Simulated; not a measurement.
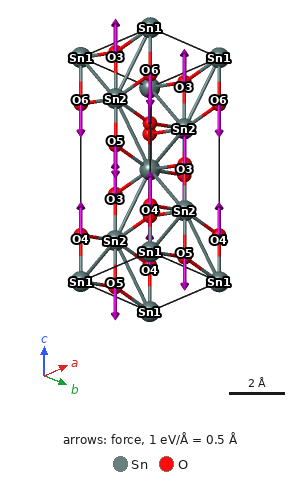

Starting geometry of a crystal of SnO2 (built on the anatase host type) with the computed forces as purple arrows. The picture is a ball-and-stick view of the conventional cell (2 times the calculation's cell), seen from a free direction. Lengths and directions refer to the drawn axes.

Theory: DFT, PBE, plane waves, PAW.

The input:
```yaml
crystal:
  lattice:
    - [-1.78295166, 1.78295166, 4.53217153]
    - [1.78295166, -1.78295166, 4.53217153]
    - [1.78295166, 1.78295166, -4.53217153]
  atoms:
    - { symbol: Sn, position: [0.0, 0.0, 0.0] }
    - { symbol: Sn, position: [0.75, 0.25, 0.5] }
    - { symbol: O, position: [0.95715212, 0.45715212, 0.5] }
    - { symbol: O, position: [0.20715212, 0.20715212, 0.0] }
    - { symbol: O, position: [0.54284788, 0.04284788, 0.5] }
    - { symbol: O, position: [0.79284788, 0.79284788, 0.0] }
kpoints:
  mp_grid: { grid: [10, 10, 10] }
hamiltonian:
  xc: pbe
scf:
  occupations: { method: fermi_dirac, width: 0.02 }
relax:
  f_tol: 0.005
  cell: {}
```

Run as
```bash
dft run input.yaml --threads 2 --pin off --max-ram 20275MiB --backend cpu --events-out ev --progress --plain --runs-dir out
```

> Is this structure relaxed? If not, where do the atoms go?

It isn't relaxed: the largest force vector, on O atoms, is 2.73 eV/Å. Measured relative to the changing cell, the final displacements run against the starting forces (cosine between the two patterns −1.00). The largest moves relative to the cell, 0.049 Å, are those of O3, O4, O5 and O6. O6 goes along +c. Sn stays in place. Cell: a = b 3.566 → 4.053 Å (+13.6 %), c 9.064 → 10.363 Å (+14.3 %). Volume +47.7 %. Near-neighbour distances that change, for instance: Sn1–Sn2 2.883 → 3.289 Å, Sn1–O3 1.825 → 2.085 Å, Sn1–O4 1.878 → 2.097 Å. Bond angles that change, for instance: Sn1–O5–Sn1 155.4° → 152.6°, O4–Sn2–O4 155.4° → 152.6°. The space group stays I4_1/amd (No. 141). Over 10 accepted moves (13 points after the start) the energy falls by 1431 meV per atom. The largest force component goes from 2.7 to 0.00047 eV/Å. Pressure: 146.87 GPa at the start and 0.00 GPa at the end. At 3 points the geometry stayed and the basis and grid were re-selected for the new cell (energy shift of 101 meV per atom at most each time). The run took 51 s on 2 threads of AMD EPYC 7R13 Processor (Zen 3), on a shared host, peak memory 0.73 GiB.
